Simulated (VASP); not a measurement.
# Run report: MgS, band-structure calculation

System: MgS (2 atoms in the cell).
Method: DFT, PBE, plane waves, PAW (VASP 6.6.1).

The structure was built on a prototype by a generator. The geometry comes from this level: r2SCAN (a point of a series of strains). It belongs to a series of runs on one base structure; here: hydrostatic strain +5.0%.

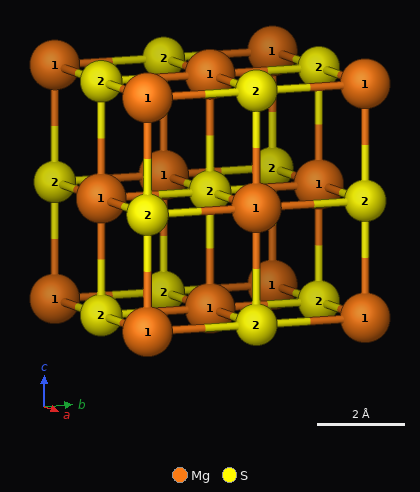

The input geometry (ball-and-stick view of the cell 4 times as large as that of the calculation, set on its symmetry axes, seen slightly off an axis; atoms are numbered from 1 in the order of the input).

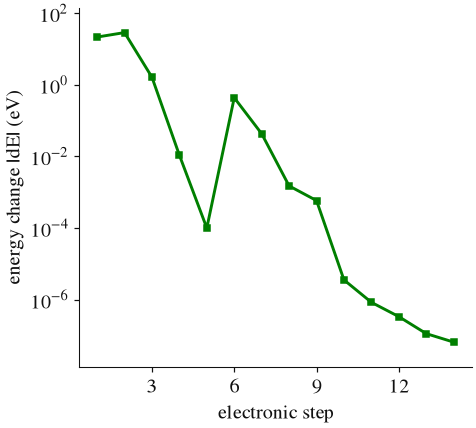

Convergence of the self-consistent field: energy change |dE| against the electronic step. It takes 14 electronic steps. The density is held fixed in the first few steps, and dE rises again when its update begins.

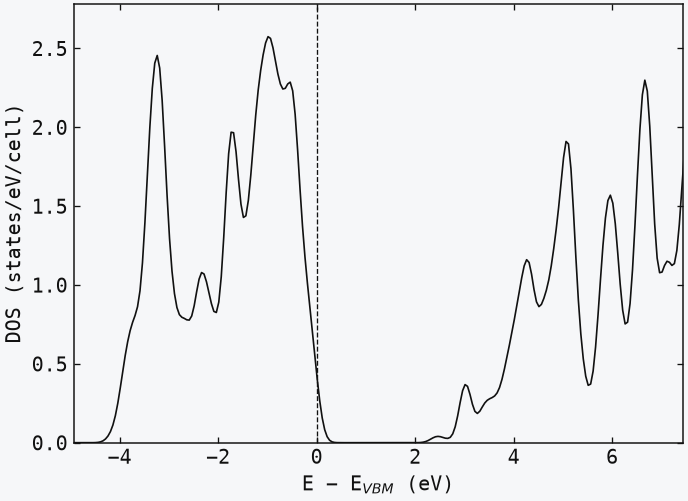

Density of states (the curve is built from the levels of the k mesh with Gaussians 0.3 eV wide, which also blur the band edges), with energies from the valence-band top. There is a gap of 2.44 eV on the k-point mesh. Small ripples come from the finite k-point mesh.

The input that produced these results follows, with the program's output.

INCAR
```
ENCUT = 520.000000
SIGMA = 0.020000
EDIFF = 1.00e-07
GGA = PE
PREC = Accurate
IBRION = -1
ISIF = 2
ISMEAR = -1
NBANDS = 11
NELM = 120
NSW = 0
LASPH = .TRUE.
LCHARG = .TRUE.
LELF = .TRUE.
LWAVE = .FALSE.
LREAL = .FALSE.
```

KPOINTS
```
KPOINTS created by Atomic Simulation Environment
0
Gamma
8 8 8
0 0 0
```

KPOINTS_OPT
```
special points
7
Reciprocal
0.0000000000 0.0000000000 0.0000000000 1
0.5000000000 0.0000000000 0.5000000000 1
0.6250000000 0.2500000000 0.6250000000 1
0.3750000000 0.3750000000 0.7500000000 1
0.5000000000 0.5000000000 0.5000000000 1
0.5000000000 0.2500000000 0.7500000000 1
0.0000000000 0.5000000000 0.5000000000 1
```

POSCAR
```
Mg S
 1.0000000000000000
     0.0000000000000000    2.7315938338999999    2.7315938338999999
     2.7315938338999999    0.0000000000000000    2.7315938338999999
     2.7315938338999999    2.7315938338999999    0.0000000000000000
 Mg  S
   1   1
Cartesian
  0.0000000000000000  0.0000000000000000  0.0000000000000000
  2.7315938338999994  2.7315938338999994  2.7315938338999994
```

Command:
```bash
mpirun -np 1 vasp_std
```

OSZICAR
```
N       E                     dE             d eps       ncg     rms          rms(c)
DAV:   1     0.216206333047E+02    0.21621E+02   -0.35275E+03   662   0.581E+02
DAV:   2    -0.720154562768E+01   -0.28822E+02   -0.27242E+02   792   0.975E+01
DAV:   3    -0.883798909973E+01   -0.16364E+01   -0.16334E+01   822   0.240E+01
DAV:   4    -0.884889290514E+01   -0.10904E-01   -0.10903E-01   749   0.237E+00
DAV:   5    -0.884899334086E+01   -0.10044E-03   -0.10043E-03   792   0.223E-01    0.390E+00
DAV:   6    -0.841165830098E+01    0.43734E+00   -0.10603E+00   736   0.377E+00    0.295E+00
DAV:   7    -0.836845799256E+01    0.43200E-01   -0.22764E-01   770   0.195E+00    0.208E+00
DAV:   8    -0.836695123521E+01    0.15068E-02   -0.21194E-02   686   0.864E-01    0.102E+00
DAV:   9    -0.836636474268E+01    0.58649E-03   -0.14183E-03   731   0.198E-01    0.406E-01
DAV:  10    -0.836636831816E+01   -0.35755E-05   -0.37795E-04   725   0.862E-02    0.266E-02
DAV:  11    -0.836636916251E+01   -0.84434E-06   -0.12988E-05   764   0.175E-02    0.300E-02
DAV:  12    -0.836636882550E+01    0.33701E-06   -0.11322E-06   762   0.567E-03    0.624E-03
DAV:  13    -0.836636871266E+01    0.11284E-06   -0.64299E-08   476   0.105E-03    0.323E-04
DAV:  14    -0.836636864727E+01    0.65393E-07   -0.13344E-08   403   0.613E-04
   1 F= -.83663686E+01 E0= -.83663686E+01  d E =-.677242E-11
       N       E                     dE             ncg
DAV:   1     0.649031191785E+03   -0.17566E+04      154
DAV:   2     0.437232687127E+03   -0.21180E+03      210
DAV:   3     0.425204843922E+03   -0.12028E+02      187
DAV:   4     0.425095001849E+03   -0.10984E+00      203
DAV:   5     0.425094160864E+03   -0.84098E-03      192
DAV:   6     0.425094149460E+03   -0.11404E-04      227
DAV:   7     0.425094149428E+03   -0.32461E-07      195
```

Parts of OUTCAR
```
k-points           NKPTS =     29   k-points in BZ     NKDIM =     29   number of bands    NBANDS=     11

   NELECT =       8.0000    total number of electrons

   dimension x,y,z NGX =    30 NGY =   30 NGZ =   30
   dimension x,y,z NGXF=    60 NGYF=   60 NGZF=   60

  energy-cutoff  :      520.00
  volume of cell :       40.76
      direct lattice vectors                 reciprocal lattice vectors
     0.000000000  2.731593834  2.731593834    -0.183043318  0.183043318  0.183043318
     2.731593834  0.000000000  2.731593834     0.183043318 -0.183043318  0.183043318
     2.731593834  2.731593834  0.000000000     0.183043318  0.183043318 -0.183043318

 k-points in reciprocal lattice and weights: KPOINTS created by Atomic Simulation Env
   0.00000000  0.00000000  0.00000000       0.002
   0.12500000  0.00000000  0.00000000       0.016
   0.25000000  0.00000000  0.00000000       0.016
   0.37500000  0.00000000  0.00000000       0.016
   0.50000000  0.00000000  0.00000000       0.008
   0.12500000  0.12500000  0.00000000       0.012
   0.25000000  0.12500000  0.00000000       0.047
   0.37500000  0.12500000  0.00000000       0.047
   0.50000000  0.12500000  0.00000000       0.047
  -0.37500000  0.12500000  0.00000000       0.047
  -0.25000000  0.12500000  0.00000000       0.047
  -0.12500000  0.12500000  0.00000000       0.023
   0.25000000  0.25000000  0.00000000       0.012
   0.37500000  0.25000000  0.00000000       0.047
   0.50000000  0.25000000  0.00000000       0.047
  -0.37500000  0.25000000  0.00000000       0.047
  -0.25000000  0.25000000  0.00000000       0.023
   0.37500000  0.37500000  0.00000000       0.012
   0.50000000  0.37500000  0.00000000       0.047
  -0.37500000  0.37500000  0.00000000       0.023
   0.50000000  0.50000000  0.00000000       0.006
   0.37500000  0.25000000  0.12500000       0.047
   0.50000000  0.25000000  0.12500000       0.094
  -0.37500000  0.25000000  0.12500000       0.047
   0.50000000  0.37500000  0.12500000       0.047
  -0.37500000  0.37500000  0.12500000       0.094
  -0.25000000  0.37500000  0.12500000       0.047
  -0.37500000  0.50000000  0.12500000       0.023
  -0.25000000  0.50000000  0.25000000       0.012

 E-fermi :   2.9371

 k-point     1 :       0.0000    0.0000    0.0000
  band No.  band energies     occupation
      1      -9.3972      2.00000
      2       2.5229      2.00000
      3       2.5229      2.00000
      4       2.5229      2.00000
      5       5.1829      0.00000
      6      10.5232      0.00000
      7      10.5232      0.00000
      8      10.5232      0.00000
      9      12.6793      0.00000
     10      12.6793      0.00000
     11      14.4952      0.00000

 k-point     2 :       0.1250    0.0000    0.0000
  band No.  band energies     occupation
      1      -9.2797      2.00000
      2       1.5578      2.00000
      3       2.4488      2.00000
      4       2.4488      2.00000
      5       6.0254      0.00000
      6      10.1031      0.00000
      7      10.6938      0.00000
      8      10.6938      0.00000
      9      11.9332      0.00000
     10      11.9332      0.00000
     11      14.1138      0.00000

 k-point     3 :       0.2500    0.0000    0.0000
  band No.  band energies     occupation
      1      -8.9682      2.00000
      2       0.0513      2.00000
      3       2.2846      2.00000
      4       2.2846      2.00000
      5       6.8653      0.00000
      6      10.1100      0.00000
      7      10.1356      0.00000
      8      10.1356      0.00000
      9      12.5332      0.00000
     10      12.5332      0.00000
     11      13.4538      0.00000

 k-point     4 :       0.3750    0.0000    0.0000
  band No.  band energies     occupation
      1      -8.6033      2.00000
      2      -1.1334      2.00000
      3       2.1376      2.00000
      4       2.1376      2.00000
      5       6.9120      0.00000
      6       9.4643      0.00000
      7       9.4643      0.00000
      8      10.8400      0.00000
      9      13.4126      0.00000
     10      14.3129      0.00000
     11      14.3129      0.00000

 k-point     5 :       0.5000    0.0000    0.0000
  band No.  band energies     occupation
      1      -8.4303      2.00000
      2      -1.5926      2.00000
      3       2.0808      2.00000
      4       2.0808      2.00000
      5       6.8435      0.00000
      6       9.2241      0.00000
      7       9.2241      0.00000
      8      11.0725      0.00000
      9      13.9157      0.00000
     10      16.3403      0.00000
     11      16.3403      0.00000

 [... the levels of 23 k-points are left out ...]

 k-point    29 :      -0.2500    0.5000    0.2500
  band No.  band energies     occupation
      1      -8.1322      2.00000
      2      -0.1278      2.00000
      3      -0.1278      2.00000
      4       0.5335      2.00000
      5       7.1762      0.00000
      6      10.0055      0.00000
      7      10.2180      0.00000
      8      10.2180      0.00000
      9      15.5011      0.00000
     10      15.5011      0.00000
     11      17.0366      0.00000

  Total       -1.9442527     -1.9442527     -1.9442527      0.0000000     -0.0000000      0.0000000
  in kB      -76.4161103    -76.4161103    -76.4161103      0.0000000     -0.0000000      0.0000000
  external PRESSURE =     -76.4161103 kB  Pullay stress =       0.0000000 kB

 POSITION                                       TOTAL-FORCE (eV/Angst)
 -----------------------------------------------------------------------------------
      0.00000      0.00000      0.00000        -0.000000     -0.000000     -0.000000
      2.73159      2.73159      2.73159         0.000000      0.000000      0.000000
 -----------------------------------------------------------------------------------
    total drift:                               -0.000000     -0.000000      0.000000

  FREE ENERGIE OF THE ION-ELECTRON SYSTEM (eV)
  ---------------------------------------------------
  free  energy   TOTEN  =        -8.3663686473 eV

  energy  without entropy=       -8.3663686473  energy(sigma->0) =       -8.36636865
```

Results in brief

| quantity | value |
| --- | --- |
| outcome | converged |
| space group (tolerance 0.01 Å) | Fm-3m (225) |
| electrons treated | 8 |
| free energy | −8.3664 eV |
| Fermi energy | 2.937 eV |
| band gap | 2.44 eV |
| pressure | −7.64 GPa |
| largest force (length of the vector) | under 0.001 eV/Å |
| hardware | 1 CPU thread, shared host |
| wall time | 18 s |
| peak memory | 0.18 GiB |

Notes

The cell is under a tension of 7.6 GPa at this level, so it is not at its volume of zero pressure.

Hardware: one MPI rank of Intel Xeon Platinum 8488C. The machine was shared with other jobs.
